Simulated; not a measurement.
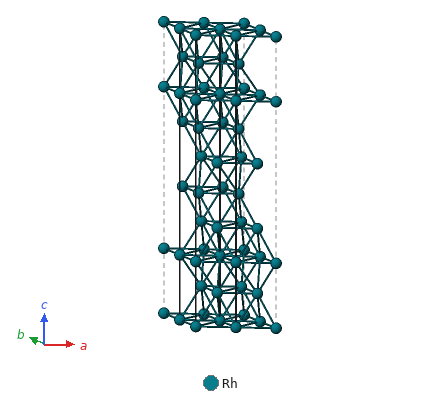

The structure; the drawing may span several cells.

Given this structure, the end point of a relaxation with DFT PBE, scalar-relativistic, plane waves, PAW; the starting structure was generated, so it need not be a known form of this composition, written in its standard cell:

```
CELL_PARAMETERS angstrom
2.71199 0.00000 0.00000
-1.35599 2.34865 0.00000
0.00000 0.00000 19.89629
ATOMIC_POSITIONS crystal
Rh 0.00000 0.00000 0.00000
Rh 0.00000 0.00000 0.77721
Rh 0.33333 0.66667 0.88945
Rh 0.66667 0.33333 0.33333
Rh 0.66667 0.33333 0.11055
Rh 0.00000 0.00000 0.22279
Rh 0.33333 0.66667 0.66667
Rh 0.33333 0.66667 0.44388
Rh 0.66667 0.33333 0.55612
```

Q: What does the kinematic electron diffraction pattern along [100] look like at 200 kV (B = 0.3 Å²)?

A: The spots form an oblique net whose two shortest vectors correspond to d = 6.63 Å and 2.33 Å, 83.3° apart. They are 0 0 3 (itself too weak to see) and 0 -1 1. The pattern has symmetry 2. The lattice centring (R) removes all reflections that break −h + k + l = 3n; reflections such as 0 0 3, 0 0 24 are allowed by the space group alone, but for these atoms absent or too weak to see.

Strongest reflections with d > 0.80 Å, one of each family (|F|² from tabulated Gaussian fits of the electron scattering factors, times a small damping for the curvature of the Ewald sphere):

```
    hkl  d (Å)  I (strongest = 100)
  0 0 9  2.211                  100
 0 1 -4  2.124                   68
  0 1 5  2.023                   60
0 1 -13  1.282                   24
 0 0 18  1.105                   22
 0 1 -1  2.332                   22
```

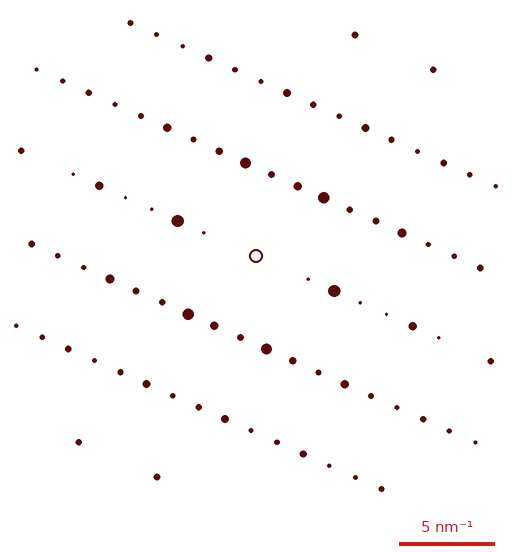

Calculated pattern, seen from the source side with [100] pointing towards the source.

A run of the PBE cell relaxation behind this (9 atoms in its input) took 6 min (wall time) on one thread of Arm Neoverse V2. The command was `dft run input.yaml --threads 1 --pin off --max-ram 2560MiB --backend cpu --events-out ev --progress --plain --runs-dir out`. The host was shared, and the program was a development build.
